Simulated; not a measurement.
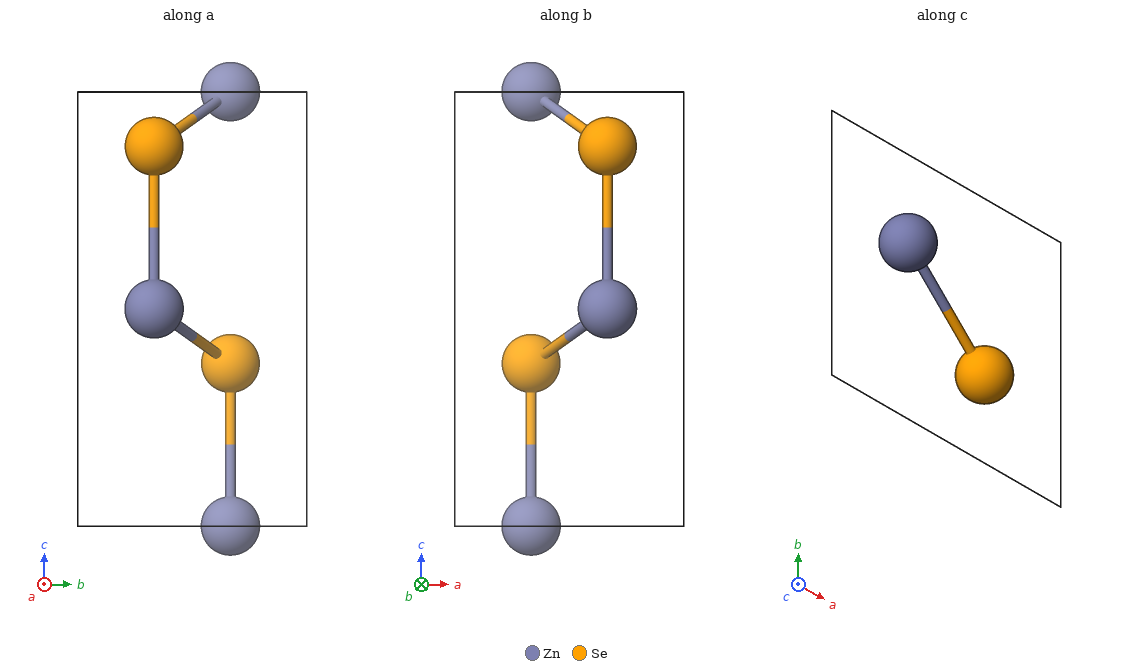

Shown here is a ball-and-stick view of the crystal, taken along the a axis, along the b axis and along the c axis. The box is the conventional unit cell; atoms on or close to its faces, edges and corners are drawn wherever they repeat.

Lattice parameters: a = 4.0475 Å, b = 4.0475 Å, c = 6.6465 Å, α = 90.000°, β = 90.000°, γ = 120.000°.

### Reconstruct the structure as a CIF in P1 with every atom of the cell, with free fractional coordinates to two decimals.

```cif
data_structure
_symmetry_space_group_name_H-M 'P 1'
_symmetry_Int_Tables_number 1
_cell_length_a 4.0475
_cell_length_b 4.0475
_cell_length_c 6.6465
_cell_angle_alpha 90.000
_cell_angle_beta 90.000
_cell_angle_gamma 120.000
_cell_volume 94.30
loop_
_atom_site_label
_atom_site_type_symbol
_atom_site_fract_x
_atom_site_fract_y
_atom_site_fract_z
_atom_site_occupancy
Zn1 Zn 0.3333 0.6667 0.00 1
Zn2 Zn 0.6667 0.3333 0.50 1
Se1 Se 0.3333 0.6667 0.38 1
Se2 Se 0.6667 0.3333 0.88 1
```

Source of the structure: a structure type filled with these elements by a generator (whether the compound takes this form wasn't checked). Earlier steps of the study may have refined or changed the cell and positions. A calculation with the program used it as input.

The run behind this (4 atoms in its input) needed 80 s on one thread of Arm Neoverse V1. Launch command: `dft run input.yaml --threads 1 --pin off --max-ram 3072MiB --backend cpu --events-out ev --progress --plain --runs-dir out`. The host was shared, so the time is rough. The program was a development build.
